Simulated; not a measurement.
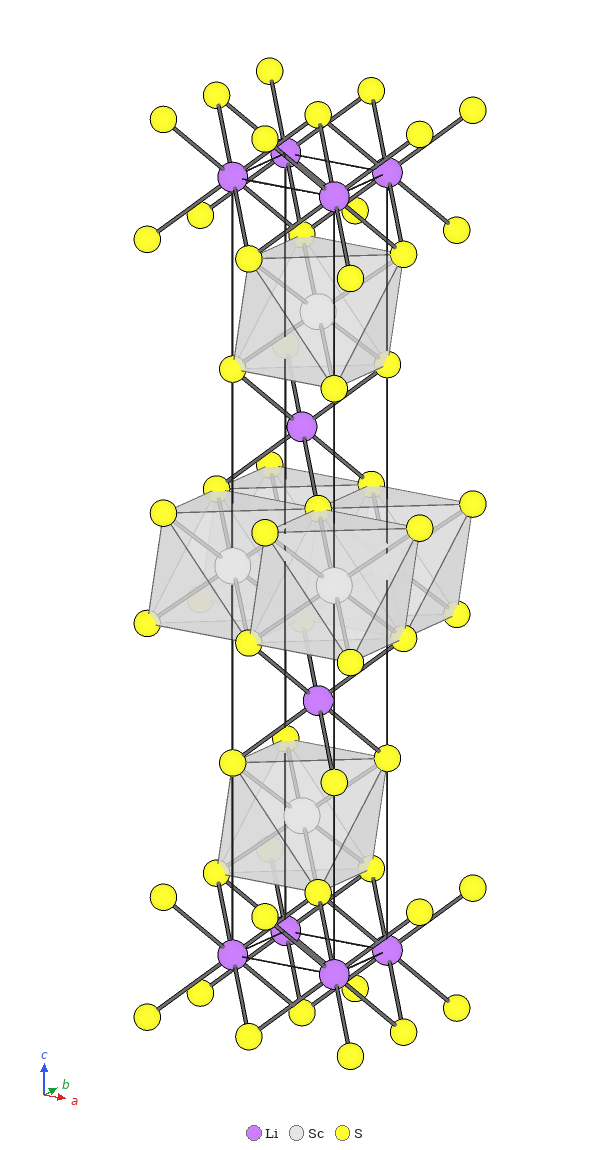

Drawn in the polyhedral manner and seen slightly off an axis. The lines enclose the conventional unit cell; boundary atoms appear with their images. A few atoms beyond the faces are included.

LiScS$_{2}$, α-NaFeO₂ type, space group R-3m (No. 166), a = 3.653 Å, b = 3.653 Å, c = 18.321 Å, α = 90.00°, β = 90.00°, γ = 120.00°. Source of the structure: a structure type filled with these elements by a generator (whether the compound takes this form wasn't checked). The cell was then strained or its atoms displaced on purpose. It was run through an electronic-structure code as a DFT input.

This one geometry was computed with an electronic-structure code (DFT, plane waves, PAW) at three levels of theory: r2SCAN, HSE06 and PBE. It was relaxed with r2SCAN and then strained.

How does the band gap change with the level of theory?

PBE: a gap of 1.42 eV, indirect; r2SCAN: a gap of 1.78 eV, indirect; HSE06: a gap of 2.41 eV, indirect.

Collect the results in a table.

| level | cutoff (eV) | k-mesh of the run's cell | gap (eV) | pressure (GPa) |
| --- | --- | --- | --- | --- |
| r2SCAN | 500 | 8×8×8 | 1.78 | 1.1 |
| HSE06 | 420 | 6×6×6 | 2.41 | 0.6 |
| PBE | 420 | 8×8×8 | 1.42 | 1.5 |

Gaps are taken on the k-mesh, the band path or extra points of each run.

Wall-clock times with 4 atoms in the input: PBE single point, 7.5 s; r2SCAN single point, 18 s; HSE06 single point, 9.3 min. They ran on 2 threads (processor not recorded). Launch command: `dft run input.yaml --threads 2 --pin off --max-ram 2211MiB --backend cpu --events-out ev --progress --plain --runs-dir out`. This isn't a like-for-like benchmark. The program was a development build.
